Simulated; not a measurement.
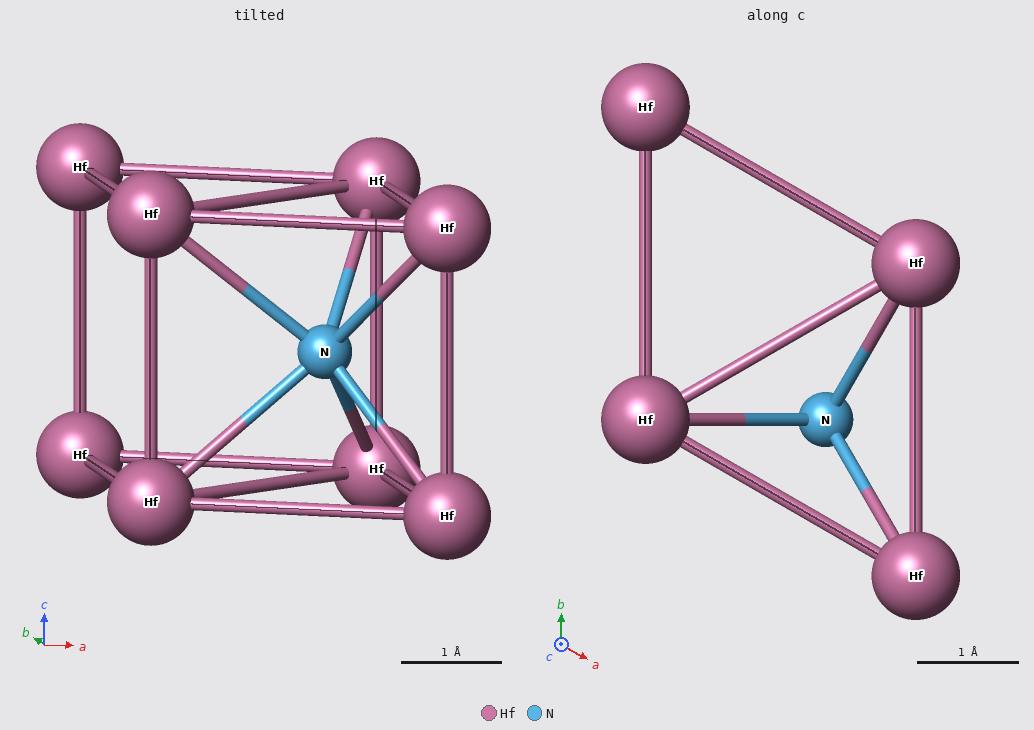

Drawn in the ball-and-stick manner and seen slightly off an axis and along the c axis. The edges of the conventional unit cell are marked. Cell: a = 3.10 Å, b = 3.10 Å, c = 2.91 Å, α = 90.00°, β = 90.00°, γ = 120.00°.

Its origin is a structure type filled with these elements by a generator (whether the compound takes this form wasn't checked). Earlier steps of the study, as a rule a relaxation of our own, may have changed the cell and positions, so they can lie some per cent off the listed ones. It was run through an electronic-structure code as a DFT input.

### What can be read from this drawing?

The solid is HfN. It belongs to space group P-6m2 (No. 187) and has a primitive hexagonal lattice. This arrangement goes by the name tungsten carbide (WC) type. Atoms per cell: 2 (1 Hf, 1 N). The coordination shell of Hf holds eight Hf and six N (about 2.9 to 3.1 Å to Hf, 2.3 Å to N). Each N atom is coordinated by six Hf in a trigonal prismatic arrangement at about 2.3 Å. The bonds build a three-dimensional framework.

Computational set-up: DFT PBE, scalar-relativistic, plane waves, PAW, a plane-wave cutoff of 420 eV, a 14×14×12 sampling of the Brillouin zone, Gaussian smearing of 0.05 eV, no spin polarisation.

### What is the electronic character?

No gap: in this calculation bands cross the Fermi level.

### What charge does Bader's analysis assign to each element?

Hf +1.74 e; N -1.74 e.

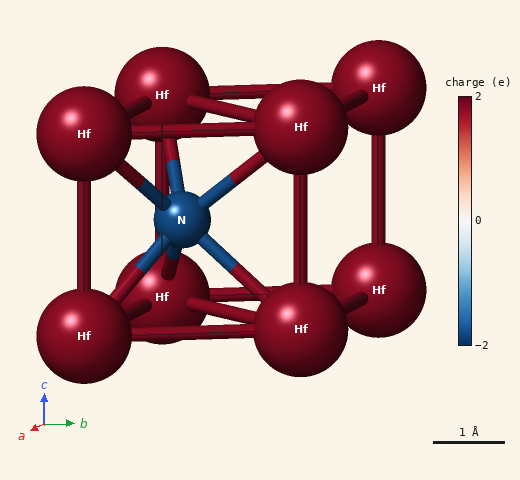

The atoms coloured by those charges. The run's cell of 2 atoms is drawn.

### Is the structure in equilibrium?

Yes. All forces vanish to within 0.01 eV/Å. The pressure is 0.0 GPa, close to zero.

Timing: the PBE single point behind this (2 atoms in its input) needed 22 s of wall time on 2 threads of Arm Neoverse V2, with a peak memory of 0.43 GiB. Command: `dft run input.yaml --threads 2 --pin off --max-ram 2662MiB --backend cpu --events-out ev --progress --plain --runs-dir out`. The host was shared, so the time is rough. The program was a development build.
